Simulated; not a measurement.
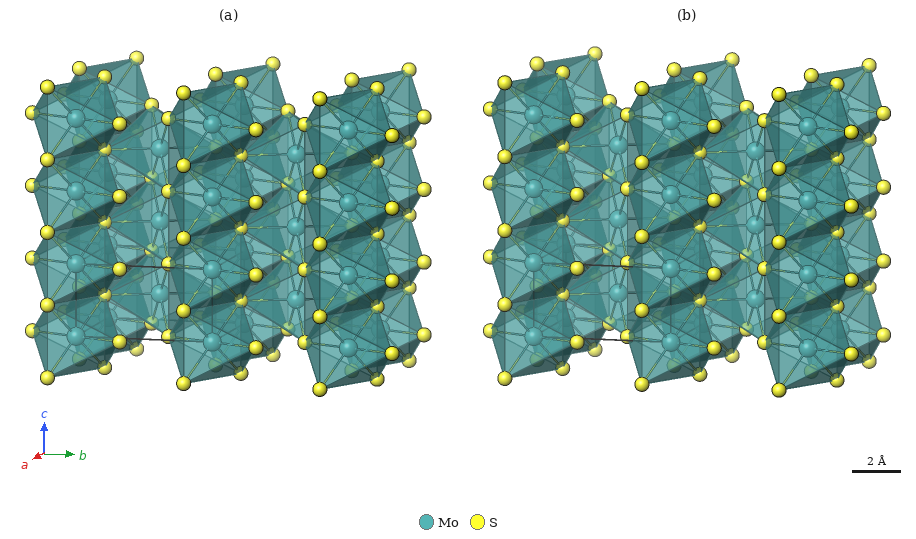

The structure of a crystal of MoS2 (built on the MgF2-58 type type) before (left) and after (right) a relaxation, at one scale.

A polyhedral model of the cell of the calculation, repeated 1 × 2 × 3 with one cell outlined, seen slightly off an axis.

The calculation used an electronic-structure code, DFT, r2SCAN+rVV10, plane waves, PAW.

The input:
```yaml
crystal:
  lattice:
    - [5.1656227904, 0.0, 0.0]
    - [0.0, 5.9480666636, 0.0]
    - [0.0, 0.0, 3.1014637968]
  atoms:
    - { symbol: Mo, position: [0.5, 0.5, 0.5] }
    - { symbol: Mo, position: [0.0, 0.0, 0.0] }
    - { symbol: S, position: [0.6846879316, 0.1361818647, 0.5] }
    - { symbol: S, position: [0.3153120684, 0.8638181353, 0.5] }
    - { symbol: S, position: [0.1846879316, 0.3638181353, 0.0] }
    - { symbol: S, position: [0.8153120684, 0.6361818647, 0.0] }
kpoints:
  mp_grid: { grid: [4, 4, 8] }
hamiltonian:
  xc: r2scan
  dispersion: rvv10
scf:
  occupations: { method: fermi_dirac, width: 0.03 }
relax:
  f_tol: 0.01
  cell: {}
  max_steps: 120
output:
  write_density: true
  write_potential: true
  elf: true
  volumetric_format: npy
```

Launched with:
```bash
dft run input.yaml --threads 2 --pin off --max-ram 29491MiB --backend cpu --events-out ev --progress --plain --runs-dir out
```

Question: Summarise the run.

Answer: The energy falls by 7.0 meV per atom in 5 accepted moves (7 points after the start). The largest force component goes from 0.082 to 0.00034 eV/Å. Pressure: 3.69 GPa at the start and 0.00 GPa at the end. The line search rejected the trial step at point 4 of the run, counted from 0. At 1 point the geometry stayed and the basis and grid were re-selected for the new cell (energy shift of 0.1 meV per atom at most each time). The largest moves relative to the cell, 0.040 Å, are those of S3, S4, S5 and S6. S4 goes along [−3 −1 0]. Mo stays in place. Cell: a 5.166 → 5.213 Å (+0.9 %), b 5.948 → 5.987 Å (+0.7 %), c 3.101 → 3.155 Å (+1.7 %). Volume +3.3 %. Among the contacts that change: Mo1–S3 2.365 → 2.384 Å, Mo1–S5 2.390 → 2.399 Å. The space group stays Pnnm (No. 58). Cost: 91 s on 2 threads of AMD EPYC 7R13 Processor (Zen 3) (shared host), peak memory 0.78 GiB.
